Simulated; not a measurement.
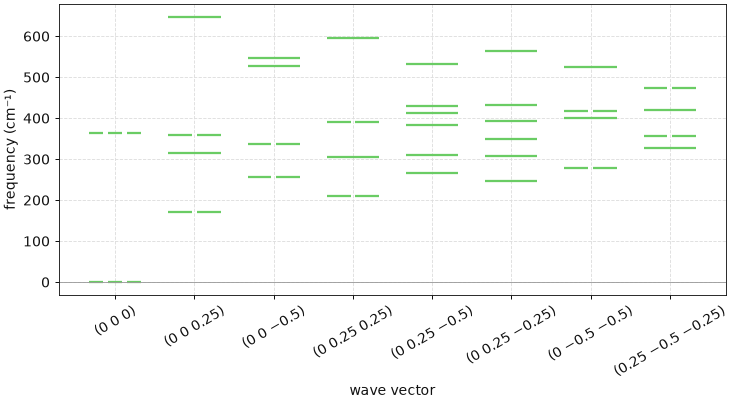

The figure shows the phonon frequencies at several wave vectors (in fractions of the reciprocal vectors of the given cell) for MgO, space group Fm-3m (No. 225) (cell built by us, not taken from a database). Imaginary frequencies are drawn as negative.

Structure:
```xyz
2
Lattice="0.0000 2.1269 2.1269 2.1269 0.0000 2.1269 2.1269 2.1269 0.0000" Properties=species:S:1:pos:R:3 pbc="T T T"
Mg    2.1269    2.1269    2.1269
O     0.0000    0.0000    0.0000
```

Method: harmonic phonon frequencies at the irreducible points of a q mesh with atoms at rest in the given cell, q in fractions of the reciprocal cell vectors, no long-range term at q = 0, imaginary frequencies are negative, the first points where there are many; plane waves with PAW datasets. Level: PBE, no spin polarisation.

wave cutoff 420 eV; k mesh 12×12×12; occupations fixed; pressure 0 GPa; phonon method linear response; q mesh 4×4×4.

### Are there unstable modes?

No frequency is imaginary, so the structure is stable to these displacements at the wave vectors computed.

### Where does the highest mode lie?

The highest mode among the wave vectors computed lies at 647.2 cm⁻¹, at (0 0 0.25) (at the zone centre itself the field of polar modes is left out).

The computed values:

```
               at  frequency (cm⁻¹)
          (0 0 0)               0.0
          (0 0 0)               0.0
          (0 0 0)               0.0
          (0 0 0)             364.7
          (0 0 0)             364.7
          (0 0 0)             364.7
       (0 0 0.25)             171.9
       (0 0 0.25)             171.9
       (0 0 0.25)             315.4
       (0 0 0.25)             358.3
       (0 0 0.25)             358.3
       (0 0 0.25)             647.2
       (0 0 -0.5)             257.7
       (0 0 -0.5)             257.7
       (0 0 -0.5)             338.1
       (0 0 -0.5)             338.1
       (0 0 -0.5)             527.2
       (0 0 -0.5)             547.6
    (0 0.25 0.25)             211.1
    (0 0.25 0.25)             211.1
    (0 0.25 0.25)             306.2
    (0 0.25 0.25)             390.2
    (0 0.25 0.25)             390.2
    (0 0.25 0.25)             596.1
    (0 0.25 -0.5)             267.2
    (0 0.25 -0.5)             310.6
    (0 0.25 -0.5)             383.4
    (0 0.25 -0.5)             411.9
    (0 0.25 -0.5)             430.0
    (0 0.25 -0.5)             533.4
   (0 0.25 -0.25)             246.4
   (0 0.25 -0.25)             307.5
   (0 0.25 -0.25)             348.1
   (0 0.25 -0.25)             393.9
   (0 0.25 -0.25)             431.3
   (0 0.25 -0.25)             564.3
    (0 -0.5 -0.5)             279.6
    (0 -0.5 -0.5)             279.6
    (0 -0.5 -0.5)             400.0
    (0 -0.5 -0.5)             418.0
    (0 -0.5 -0.5)             418.0
    (0 -0.5 -0.5)             525.8
(0.25 -0.5 -0.25)             328.4
(0.25 -0.5 -0.25)             357.2
(0.25 -0.5 -0.25)             357.2
(0.25 -0.5 -0.25)             419.6
(0.25 -0.5 -0.25)             474.4
(0.25 -0.5 -0.25)             474.4
```

Time and hardware: the PBE phonon run behind this took 5.7 min of wall time on one thread of Arm Neoverse V1, with a peak memory of 1.2 GiB. Launch command: `dft run input.yaml --threads 1 --pin off --max-ram 2560MiB --backend cpu --events-out ev --progress --plain --runs-dir out`. The host was shared, and the program was a development build.
